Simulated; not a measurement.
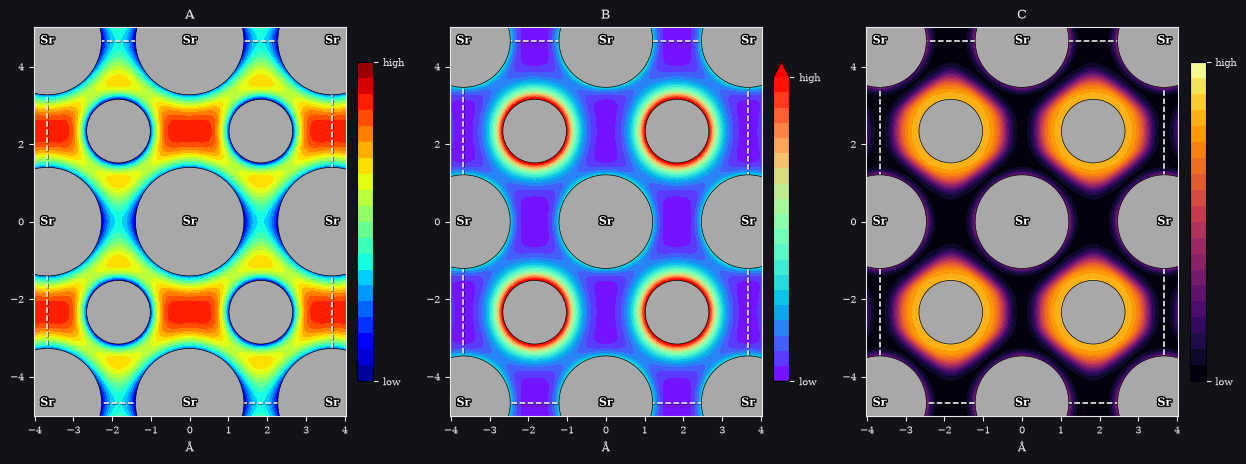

SrCl2: 3 fields on the (110) plane of the conventional cell, with unlabelled colour scales. Grey discs cover the atomic cores.

Space group I4/mcm (the run itself found Ibam); a cell that goes back to a database of computed crystals (as listed there, or changed since), not necessarily the ambient phase; started from the SiS2-72 prototype, which need not be the ambient phase.

Computed with DFT, r2SCAN+rVV10, plane waves, PAW.

### Match the panels to the quantities (electron localisation function, electrostatic potential energy of an electron and valence pseudo-density).

Panel A: electrostatic potential energy of an electron (low next to the atoms, rising into the space between them). Panel B: valence pseudo-density. Panel C: electron localisation function.

Time and hardware: the r2SCAN+rVV10 relaxation behind this (6 atoms in its input) needed 2.6 min on 2 threads of Arm Neoverse N1, with a peak memory of 1.1 GiB. The host was shared, and the program was a development build.
